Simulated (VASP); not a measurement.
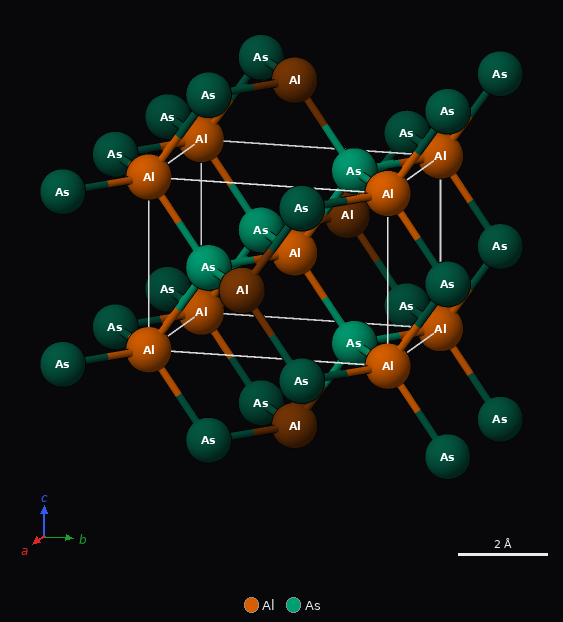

The input geometry (ball-and-stick view of the cell of the calculation, seen slightly off an axis; neighbours outside the cell are drawn fainter). Near neighbours in the crystal (not all of them lie inside the picture): Al has 4 As at 2.46 Å; As has 4 Al at 2.46 Å.

**Geometry relaxation, with input and output: AlAs (part 1 of 2)**

- system: AlAs (F-43m, 4 atoms in the cell)
- method: Kohn-Sham DFT of a periodic cell, LDA, VASP PAW LDA potentials, recommended, no spin polarisation (VASP 6.6.1)

The structure was built on a prototype by a generator; it need not be a known phase.

**INCAR**
```
  PREC = Accurate
  ENCUT = 220
  EDIFF = 1E-6
  ISMEAR = 0
  SIGMA = 0.02
  LREAL = False
  LASPH = True
  NELM = 80
  ALGO = Normal
  ISIF = 3
  LWAVE = False
  LCHARG = False
  IBRION = 2
  NSW = 60
  EDIFFG = -0.01
  LATTICE_CONSTRAINTS = .FALSE. .FALSE. .TRUE.
```

**KPOINTS**
```
regular mesh
0
Gamma
  3 3 3
```

**POSCAR**
```
AlAs
1.0
    4.0130628506      0.0000000000      0.0000000000
    0.0000000000      5.6753279100      0.0000000000
    0.0000000000      0.0000000000      4.0137997762
Al As
2 2
Direct
    0.0000000000      0.0000000000      0.0000000000
    0.5000000000      0.5000000000      0.5000000000
    0.0000000000      0.2500000000      0.5000000000
    0.5000000000      0.7500000000      0.0000000000
```

Command:
```bash
cat potpaw_LDA.64/Al/POTCAR potpaw_LDA.64/As/POTCAR > POTCAR
mpirun -np 1 vasp_std > vasp.out
```

**OSZICAR**
```
N       E                     dE             d eps       ncg     rms          rms(c)
DAV:   1     0.219217457878E+02    0.21922E+02   -0.35295E+03   192   0.509E+02
DAV:   2    -0.189696764596E+02   -0.40891E+02   -0.38182E+02   268   0.109E+02
DAV:   3    -0.213383368908E+02   -0.23687E+01   -0.23519E+01   232   0.279E+01
DAV:   4    -0.213690813212E+02   -0.30744E-01   -0.30723E-01   220   0.369E+00
DAV:   5    -0.213697467755E+02   -0.66545E-03   -0.66541E-03   240   0.446E-01    0.502E+00
DAV:   6    -0.208089370507E+02    0.56081E+00   -0.81901E-01   204   0.439E+00    0.279E+00
DAV:   7    -0.206841461351E+02    0.12479E+00   -0.36649E-01   216   0.295E+00    0.919E-01
DAV:   8    -0.206764711070E+02    0.76750E-02   -0.18856E-02   204   0.815E-01    0.136E-01
DAV:   9    -0.206765162350E+02   -0.45128E-04   -0.66334E-04   216   0.178E-01    0.586E-02
DAV:  10    -0.206765433619E+02   -0.27127E-04   -0.49133E-05   228   0.438E-02    0.940E-03
DAV:  11    -0.206765419065E+02    0.14554E-05   -0.75877E-06   224   0.156E-02    0.726E-03
DAV:  12    -0.206765414575E+02    0.44897E-06   -0.99241E-07   120   0.558E-03
   1 F= -.20676541E+02 E0= -.20676541E+02  d E =-.206765E+02
       N       E                     dE             d eps       ncg     rms          rms(c)
DAV:   1    -0.206773595769E+02   -0.81767E-03   -0.16950E-02   220   0.766E-01    0.928E-02
DAV:   2    -0.206770168849E+02    0.34269E-03   -0.77971E-04   208   0.186E-01    0.527E-02
DAV:   3    -0.206768746511E+02    0.14223E-03   -0.46463E-04   220   0.123E-01    0.136E-02
DAV:   4    -0.206768735585E+02    0.10926E-05   -0.31884E-05   216   0.382E-02    0.125E-02
DAV:   5    -0.206768721273E+02    0.14312E-05   -0.27496E-06   204   0.961E-03    0.449E-03
DAV:   6    -0.206768720836E+02    0.43702E-07   -0.61773E-07   128   0.443E-03
   2 F= -.20676872E+02 E0= -.20676872E+02  d E =-.330626E-03
       N       E                     dE             d eps       ncg     rms          rms(c)
DAV:   1    -0.206768841086E+02   -0.11981E-04   -0.21862E-04   220   0.868E-02    0.105E-02
DAV:   2    -0.206768796873E+02    0.44213E-05   -0.99489E-06   212   0.211E-02    0.595E-03
DAV:   3    -0.206768778243E+02    0.18630E-05   -0.59926E-06   220   0.140E-02    0.154E-03
DAV:   4    -0.206768778082E+02    0.16080E-07   -0.38334E-07   120   0.434E-03
   3 F= -.20676878E+02 E0= -.20676878E+02  d E =-.336351E-03
       N       E                     dE             d eps       ncg     rms          rms(c)
DAV:   1    -0.206769193266E+02   -0.41502E-04   -0.92830E-04   204   0.198E-01    0.100E-02
DAV:   2    -0.206769208176E+02   -0.14910E-05   -0.52889E-05   244   0.424E-02    0.608E-03
DAV:   3    -0.206769197121E+02    0.11055E-05   -0.15727E-06   136   0.852E-03    0.232E-03
DAV:   4    -0.206769195062E+02    0.20587E-06   -0.75153E-07   128   0.544E-03
   4 F= -.20676920E+02 E0= -.20676920E+02  d E =-.416980E-04
```

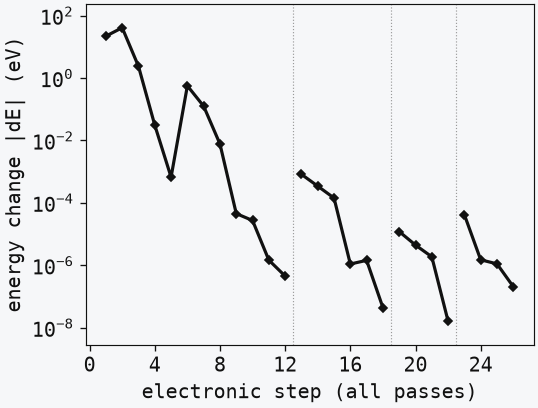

Convergence of the self-consistent field: energy change |dE| against the electronic step. Each stretch between dotted lines is the SCF of one geometry step of a relaxation. The 4 ionic steps take 4 to 12 electronic steps each. The density is held fixed in the first few steps, and dE rises again when its update begins.

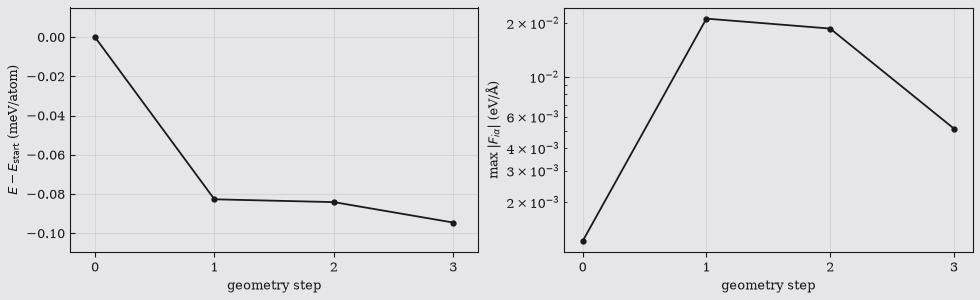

Progress of the relaxation, step by step (steps are counted from 0). The atoms keep their places relative to the cell (all moves are under 0.005 Å). The volume changes by −0.3 %, with a stays at 4.013 Å, b stays at 5.675 Å, c 4.014 → 4.002 Å (−0.3 %). The space group (tolerance 0.01 Å) goes from F-43m (No. 216) to Imm2 (No. 44). The energy falls by 0.1 meV per atom in 3 geometry steps. Largest force component: 0.0012 eV/Å at the start, 0.0052 eV/Å at the end.

**Parts of OUTCAR**
```
PREC = Accurate
   ENCUT = 220
   EDIFF = 1E-6
   ISMEAR = 0
   LREAL = False
   LASPH = True
   NELM = 80
   ISIF = 3
   IBRION = 2
   NSW = 60
   EDIFFG = -0.01

 ion  position               nearest neighbor table
   1  0.000  0.000  0.000-   4 2.46   4 2.46   3 2.46   3 2.46
   2  0.500  0.500  0.500-   3 2.46   3 2.46   4 2.46   4 2.46
   3  0.000  0.250  0.500-   2 2.46   2 2.46   1 2.46   1 2.46
   4  0.500  0.750  0.000-   1 2.46   1 2.46   2 2.46   2 2.46

  LATTYP: Found a simple orthorhombic cell.
 ALAT       =     4.0130628506
 B/A-ratio  =     1.0001836317
 C/A-ratio  =     1.4142135624

  Lattice vectors:

 A1 = (  -4.0130628506,   0.0000000000,   0.0000000000)
 A2 = (   0.0000000000,   0.0000000000,   4.0137997762)
 A3 = (   0.0000000000,   5.6753279100,   0.0000000000)

Analysis of symmetry for initial positions (statically):
=====================================================================
 Subroutine PRICEL returns following result:

  LATTYP: Found a body centered orthorhombic cell.
 ALAT       =     4.0130628506
 B/A-ratio  =     1.0001836317
 C/A-ratio  =     1.4142135624

  Lattice vectors:

 A1 = (   2.0065314253,   2.8376639550,   2.0068998881)
 A2 = (  -2.0065314253,   2.8376639550,  -2.0068998881)
 A3 = (  -2.0065314253,  -2.8376639550,   2.0068998881)

   2 primitive cells build up your supercell.

 Routine SETGRP: Setting up the symmetry group for a
 simple orthorhombic supercell.

 Subroutine GETGRP returns: Found  4 space group operations
 (whereof  4 operations were pure point group operations)
 out of a pool of  8 trial point group operations.

The static configuration has the point symmetry C_2v.

Analysis of symmetry for dynamics (positions and initial velocities):
=====================================================================
 Subroutine PRICEL returns following result:

  LATTYP: Found a body centered orthorhombic cell.
 ALAT       =     4.0130628506
 B/A-ratio  =     1.0001836317
 C/A-ratio  =     1.4142135624

  Lattice vectors:

 A1 = (   2.0065314253,   2.8376639550,   2.0068998881)
 A2 = (  -2.0065314253,   2.8376639550,  -2.0068998881)
 A3 = (  -2.0065314253,  -2.8376639550,   2.0068998881)

   2 primitive cells build up your supercell.

 Routine SETGRP: Setting up the symmetry group for a
 simple orthorhombic supercell.

 Subroutine GETGRP returns: Found  4 space group operations
 (whereof  4 operations were pure point group operations)
 out of a pool of  8 trial point group operations.

The dynamic configuration has the point symmetry C_2v.

 Subroutine INISYM returns: Found  4 space group operations
 (whereof  4 operations are pure point group operations),
 and found     2 'primitive' translations

----------------------------------------------------------------------------------------

                                     Primitive cell

  volume of cell :      45.7080

  direct lattice vectors                    reciprocal lattice vectors
     2.006531425  2.837663955  2.006899888     0.000000000  0.176201273  0.249140479
    -2.006531425  2.837663955 -2.006899888    -0.249186229  0.176201273  0.000000000
    -2.006531425 -2.837663955  2.006899888    -0.249186229  0.000000000  0.249140479

  length of vectors
     4.013247095  4.013247095  4.013247095     0.305152203  0.305189556  0.352370196

  position of ions in fractional coordinates (direct lattice)
     0.000000000  0.000000000  0.000000000
     0.750000000  0.250000000  0.500000000

  ion indices of the primitive-cell ions
   primitive index   ion index
                 1           1
                 2           3

----------------------------------------------------------------------------------------

 KPOINTS: regular mesh

Automatic generation of k-mesh.
 Grid dimensions read from file:
 generate k-points for:    3    3    3

 Generating k-lattice:

  Cartesian coordinates                     Fractional coordinates (reciprocal lattice)
     0.083062076  0.000000000  0.000000000     0.333333333  0.000000000  0.000000000
     0.000000000  0.058733758  0.000000000     0.000000000  0.333333333  0.000000000
     0.000000000  0.000000000  0.083046826     0.000000000  0.000000000  0.333333333

  Length of vectors
     0.083062076  0.058733758  0.083046826

  Shift w.r.t. Gamma in fractional coordinates (k-lattice)
     0.000000000  0.000000000  0.000000000

 Subroutine IBZKPT returns following result:
 ===========================================

 Found      8 irreducible k-points:

 Following reciprocal coordinates:
            Coordinates               Weight
  0.000000  0.000000  0.000000      1.000000
  0.333333  0.000000  0.000000      2.000000
  0.000000  0.333333  0.000000      2.000000
  0.333333  0.333333  0.000000      4.000000
  0.000000  0.000000  0.333333      2.000000
  0.333333  0.000000  0.333333      4.000000
  0.000000  0.333333  0.333333      4.000000
  0.333333  0.333333  0.333333      8.000000
   k-points           NKPTS =      8   k-points in BZ     NKDIM =      8   number of bands    NBANDS=     12
   number of dos      NEDOS =    301   number of ions     NIONS =      4
   total plane-waves  NPLWV =  11200
   dimension x,y,z NGX =    20 NGY =   28 NGZ =   20
   dimension x,y,z NGXF=    40 NGYF=   56 NGZF=   40
   ions per type =               2   2
   NGX,Y,Z   is equivalent  to a cutoff of   8.29,  8.20,  8.28 a.u.
   NGXF,Y,Z  is equivalent  to a cutoff of  16.57, 16.40, 16.57 a.u.
 SYSTEM =  unknown system
   PREC   = accura    normal or accurate (medium, high low for compatibility)
   ISTART =      0    job   : 0-new  1-cont  2-samecut
   ICHARG =      2    charge: 1-file 2-atom 10-const
   ISPIN  =      1    spin polarized calculation?
   LNONCOLLINEAR =      F non collinear calculations
   LSORBIT =      F    spin-orbit coupling
   LASPH  =      T    aspherical Exc in radial PAW
   ENCUT  =  220.0 eV  16.17 Ry    4.02 a.u.   4.85  6.86  4.85*2*pi/ulx,y,z
   NELM   =     80;   NELMIN=  2; NELMDL= -5     # of ELM steps
   EDIFF  = 0.1E-05   stopping-criterion for ELM
   LREAL  =      F    real-space projection
   EDIFFG = -.1E-01   stopping-criterion for IOM
   NSW    =     60    number of steps for IOM
   IBRION =      2    ionic relax: 0-MD 1-quasi-New 2-CG
   NFREE  =      1    steps in history (QN), initial steepest desc. (CG)
   ISIF   =      3    stress and relaxation
   ISYM   =      2    0-nonsym 1-usesym 2-fastsym
   POTIM  = 0.5000    time-step for ionic-motion
   TEBEG  =    0.0;   TEEND  =   0.0 temperature during run
   PSTRESS=    0.0 pullay stress
   NELECT =      16.0000    total number of electrons
   NUPDOWN=      -1.0000    fix difference up-down
   EMIN   =  10.00;   EMAX   =-10.00  energy-range for DOS
   EFERMI =   0.00;   METHOD = LEGACY
   ISMEAR =     0;   SIGMA  =   0.02  broadening in eV -4-tet -1-fermi 0-gaus
   EFERMI_NEDOS =   21; number of points for ismear=-14 and -15
   IALGO  =     38    algorithm
   IMIX   =      4    mixing-type and parameters
     AMIX     =   0.40;   BMIX     =  1.00
     AMIX_MAG =   1.60;   BMIX_MAG =  1.00
  volume/ion in A,a.u.               =      22.85       154.23
  Fermi-wavevector in a.u.,A,eV,Ry     =   0.915744  1.730505 11.409663  0.838587
  Thomas-Fermi vector in A             =   2.040520
   LORBIT       =      0    0 simple, 1 ext, 2 COOP (PROOUT), +10 PAW based schemes
   GGA     = CA    functional components
   LHFCALC =     F    Hartree Fock is set to
   AEXX    =    0.0000 exact exchange contribution
   IVDW    =     0    specifies the selected vdW correction
   LEPSILON=     F    determine dielectric tensor
   LRPA    =     F    only Hartree local field effects (RPA)
 conjugate gradient relaxation of ions
 non-spin polarized calculation
 Gauss-broadening in eV      SIGMA  =   0.02
  energy-cutoff  :      220.00
  volume of cell :       91.42
 maximum number of plane-waves:       681
 NGX is ok and might be reduce to    20
   NGX =  9   NGY = 13   NGZ =  9

--------------------------------------- Ionic step        1  -------------------------------------------

 number of electron      16.0000012 magnetization

 Free energy of the ion-electron system (eV)
  ---------------------------------------------------
  ext. energy  EPLUGINS =         0.00000000
  ---------------------------------------------------
  free energy    TOTEN  =       -20.67654146 eV

  energy without entropy =      -20.67654146  energy(sigma->0) =      -20.67654146

------------------------ aborting loop because EDIFF is reached ----------------------------------------

  FORCE on cell =-STRESS in cart. coord.  units (eV):
  Direction    XX          YY          ZZ          XY          YZ          ZX
  --------------------------------------------------------------------------------------
  -------------------------------------------------------------------------------------
  Total       -0.2335298     -1.6567036     -0.2497075      0.0000000      0.0000000      0.0000000
  in kB       -4.0928912    -29.0357310     -4.3764249      0.0000000      0.0000000      0.0000000
  external PRESSURE =     -12.5016824 kB  Pullay stress =       0.0000000 kB

 VOLUME and BASIS-vectors are now :
```

Time and hardware: the LDA cell relaxation behind this (4 atoms in its input) took 3.7 s on one MPI rank of Intel Xeon 6975P-C (Granite Rapids). The host was shared with other jobs, which can slow a run.
